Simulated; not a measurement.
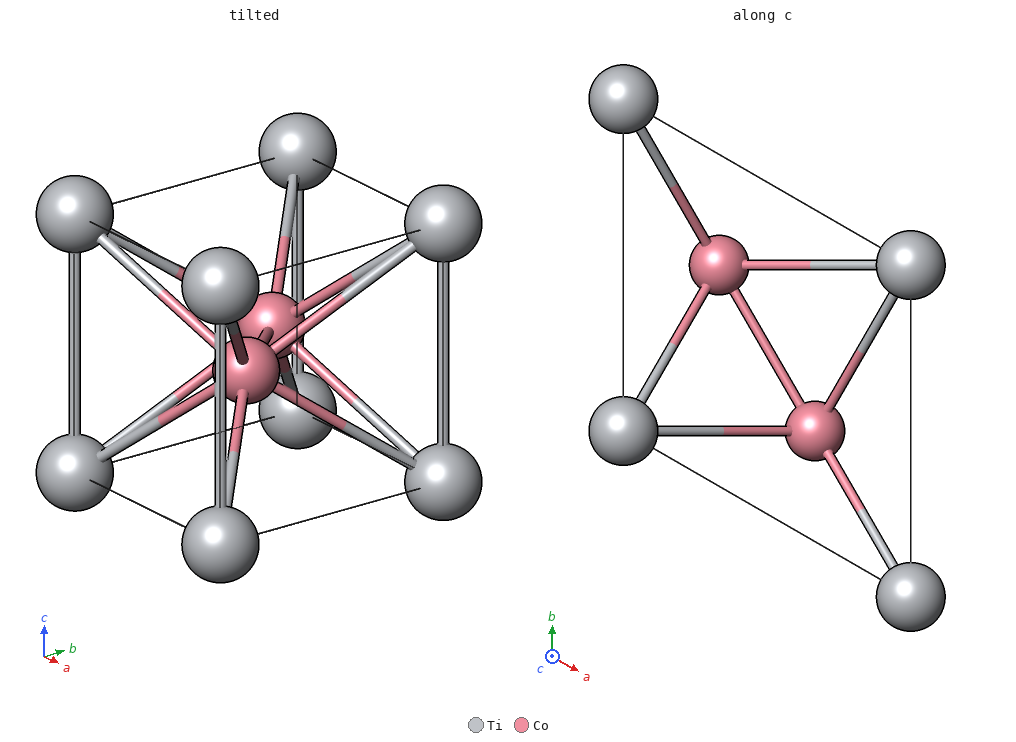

Ball-and-stick drawing of the structure, looking slightly off an axis and along the c axis. Lines trace the edges of the conventional unit cell. Cell: a = 3.93 Å, b = 3.93 Å, c = 2.80 Å, α = 90.00°, β = 90.00°, γ = 120.00°.

Its origin is a random cell made by a generator, so it need not be a real form of the compound. Earlier steps of the study may have refined or changed the cell and positions. A calculation with the program used it as input.

Give a description of the structure.

Answer. Formula: TiCo$_{2}$. The symmetry is that of P6/mmm (No. 191), on a primitive hexagonal lattice. The prototype is AlB₂ type. The cell comprises 1 formula unit: 1 Ti, 2 Co. Ti is coordinated by twelve Co and two Ti (about 2.7 Å to Co, 2.8 Å to Ti). The neighbours of Co are six Ti and three Co (about 2.7 Å to Ti, 2.3 Å to Co). The bonds build a three-dimensional framework.

Theory: DFT PBE, scalar-relativistic, plane waves, PAW. Numerical settings: 420 eV cutoff, the zone sampled with 12×12×16 points, Gaussian smearing of 0.1 eV, no spin polarisation (a spin-restricted run, not always the ground state).

Predict the gap.

Answer. No gap: in this calculation bands cross the Fermi level.

What does a Bader analysis give?

Answer. Ti +1.28 e; Co -0.64 e.

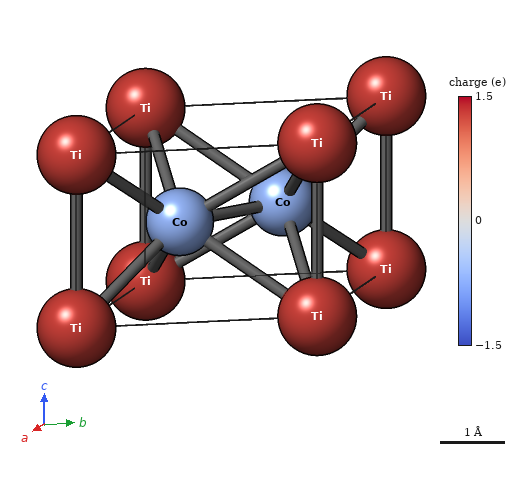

The atoms coloured by those charges. The run's cell of 3 atoms is drawn.

Does this geometry sit at a stationary point of the energy?

Answer. Yes. All forces vanish to within 0.01 eV/Å. The pressure is 0.0 GPa, close to zero.

Run time: the PBE single point behind this (3 atoms in its input) took 7.8 s on 4 threads of Intel Xeon Platinum 8488C (Sapphire Rapids), with a peak memory of 0.56 GiB. Command: `dft run input.yaml --threads 4 --pin off --max-ram 8192MiB --backend cpu --events-out ev --progress --plain --runs-dir out`. The host was shared, and the program was a development build.
